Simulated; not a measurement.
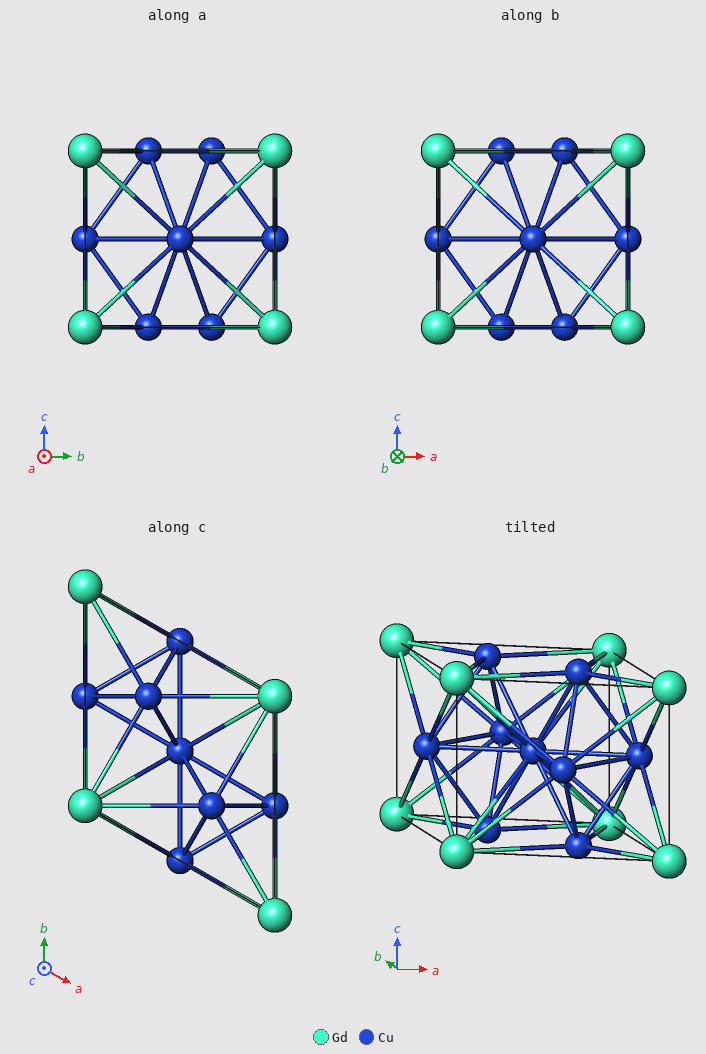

Ball-and-stick drawing of the structure, looking along the a axis, along the b axis, along the c axis and slightly off an axis. The frame is the conventional unit cell; atoms at its boundary are shown with their periodic copies.

Lattice parameters: a = 5.0807 Å, b = 5.0807 Å, c = 4.0885 Å, α = 90.000°, β = 90.000°, γ = 120.000°.

Question: From the views, write a CIF in P1 with every atom of the cell.

Answer:
```cif
data_structure
_symmetry_space_group_name_H-M 'P 1'
_symmetry_Int_Tables_number 1
_cell_length_a 5.0807
_cell_length_b 5.0807
_cell_length_c 4.0885
_cell_angle_alpha 90.000
_cell_angle_beta 90.000
_cell_angle_gamma 120.000
_cell_volume 91.40
loop_
_atom_site_label
_atom_site_type_symbol
_atom_site_fract_x
_atom_site_fract_y
_atom_site_fract_z
_atom_site_occupancy
Gd1 Gd 0.0000 0.0000 0.0000 1
Cu1 Cu 0.3333 0.6667 0.0000 1
Cu2 Cu 0.6667 0.3333 0.0000 1
Cu3 Cu 0.5000 0.0000 0.5000 1
Cu4 Cu 0.5000 0.5000 0.5000 1
Cu5 Cu 0.0000 0.5000 0.5000 1
```

The initial geometry was a structure type filled with these elements by a generator (whether the compound takes this form wasn't checked). Atoms and cell were optimised with the program, DFT PBE, scalar-relativistic, plane waves, PAW.

Run time: the PBE cell relaxation behind this (6 atoms in its input) took 55 s of wall time on 8 threads of Arm Neoverse V2, with a peak memory of 0.99 GiB. Launch command: `dft run input.yaml --threads 8 --pin off --max-ram 14336MiB --backend cpu --events-out ev --progress --plain --runs-dir out`. The host was shared, and the program was a development build.
